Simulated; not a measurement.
System: Re.

Method: a formula put on the sites of a structure type, uncorrected energy per atom over the elements' standard states (H N O F Cl as gases), plane-wave PAW DFT, cell and atoms relaxed at 0 K and 0 GPa, spin start parallel or as listed, metals to 4 meV/atom. Level: PBEsol, no spin polarisation.

| setting | value |
| --- | --- |
| wave cutoff | 420 eV |

The names give the starting types; a cell can relax into another structure.

Describe the result: the energy above the element's standard state of each starting structure type. The cases: alpha-gallium type; beta-tungsten (A15); simple hexagonal.

The lowest is beta-tungsten (A15), at 0.183 eV/atom; the next, alpha-gallium type, is 0.655 eV/atom higher. In rising order: beta-tungsten (A15) (0.183), alpha-gallium type (0.838), simple hexagonal (1.105), in eV/atom. The volume per atom, in Å³, is 16.46 for alpha-gallium type, 14.77 for beta-tungsten (A15) and 15.82 for simple hexagonal. The final space group number is 64 for alpha-gallium type, 223 for beta-tungsten (A15) and 191 for simple hexagonal.

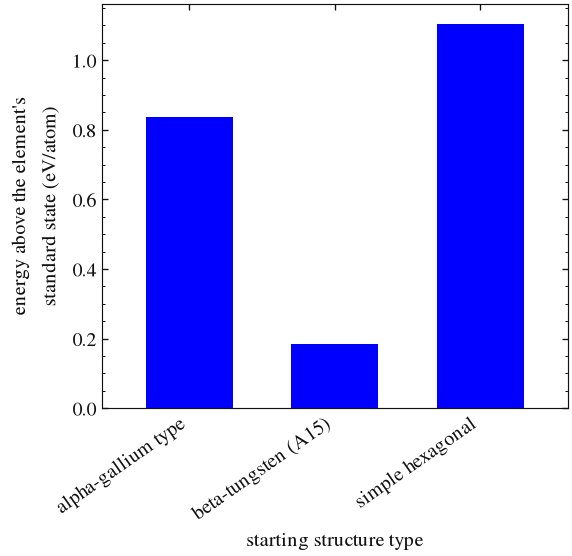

Time and hardware: 3 timed runs behind this (PBEsol cell relaxation) took 25 s to 2.5 min of wall time each, on one thread (processor not recorded). The program was a development build.
